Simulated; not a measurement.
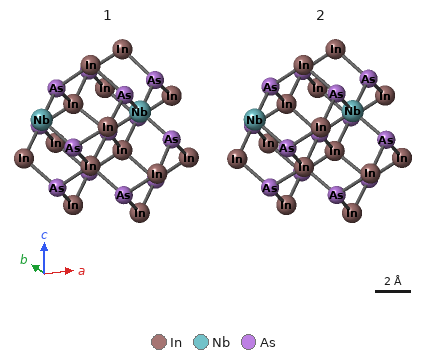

Two geometries of a defect cell of composition In₃₀Nb₂As₃₂, drawn at one scale. One is the start of a relaxation, the other its converged end. A ball-and-stick model of the atoms within 5.8 Å of the atom that moves most (axes of the cell of the calculation (origin shifted)), seen slightly off an axis.

Theory: DFT, PBEsol, PAW, plane waves. Set-up: plane-wave cutoff 420 eV; k-point mesh 1 × 1 × 1; mesh shifted by (0.25, 0.25, 0.25); no spin polarisation; atoms relaxed in a fixed cell; force threshold 0.03 eV/Å; at most 80 steps.

Which geometry has the lower energy?

Structure 1 is the relaxed one. After 4 geometry steps the energy has fallen by 0.966 eV per cell of the calculation. Largest force component: 1 eV/Å at the start, 0.013 eV/Å at the end. An As atom moves most: 0.18 Å along [2 −2 3]. Largest moves by element: As 0.18 Å, In 0.08 Å, Nb 0.04 Å. The lattice vectors keep their values. Among the contacts that change: As–Nb 2.654 → 2.490 Å, As–Nb 2.625 → 2.492 Å, As–Nb 2.635 → 2.506 Å, As–Nb 2.593 → 2.494 Å. Bond angles that change, for instance: In–As–Nb 107.8° → 113.4°, In–As–In 110.3° → 106.0°, As–In–As 110.6° → 106.6°.

The PBEsol relaxation behind this (64 atoms in its input) took 5.7 s on one NVIDIA GB200 GPU, with 8 threads of Arm Neoverse V2. Command: `dft run in.yaml --threads 8 --pin off --max-ram 118750MiB --runs-dir r --events-out ev --progress --plain --backend cuda --devices 0, --max-vram 170GiB`. The host was shared, and the program was a development build.
